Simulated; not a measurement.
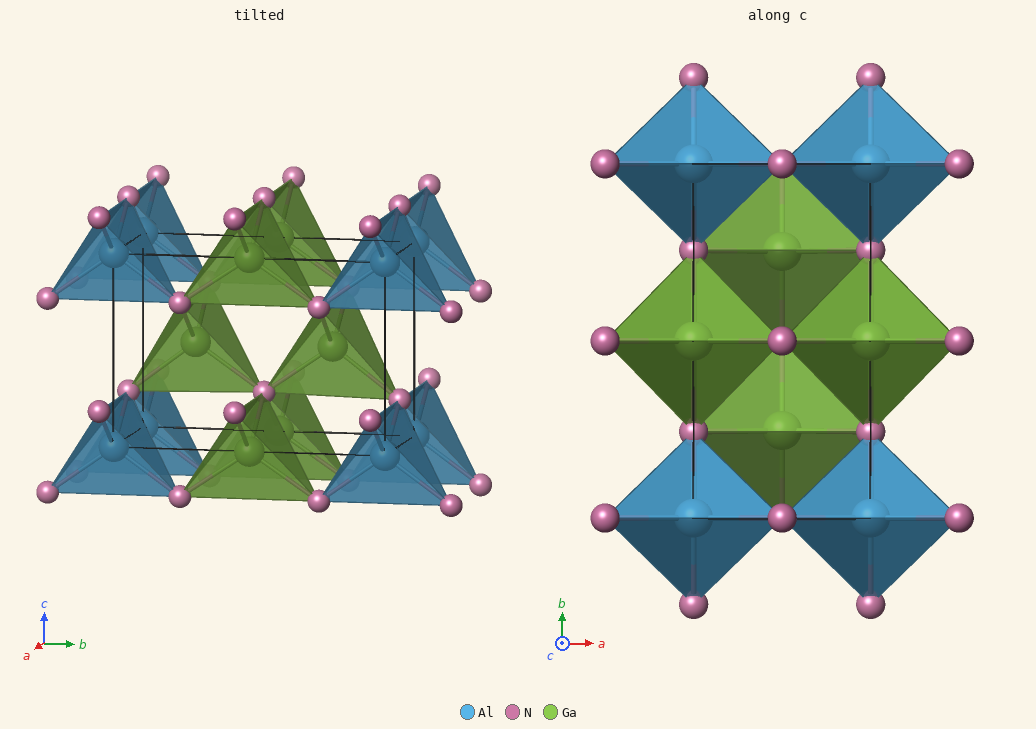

A polyhedral rendering, viewed slightly off an axis and along the c axis. Thin lines show the conventional unit cell, with boundary atoms drawn in all their periodic places. Some atoms of the next cells are drawn as well.

AlGa3N4, space group Pmm2 (No. 25), a = 3.16 Å, b = 6.32 Å, c = 4.46 Å, α = 90.00°, β = 90.00°, γ = 90.00°.

Computational set-up: difference of finished runs, DFT, r2SCAN, plane waves, PAW, plane waves up to 500 eV.

> Classify it as metallic or gapped, with the value.

A semiconductor at this level, with a gap of 2.72 eV.

Provenance: a structure type filled with these elements by a generator (whether the compound takes this form wasn't checked). Earlier steps of the study may have refined or changed the cell and positions. A calculation with the program used it as input.
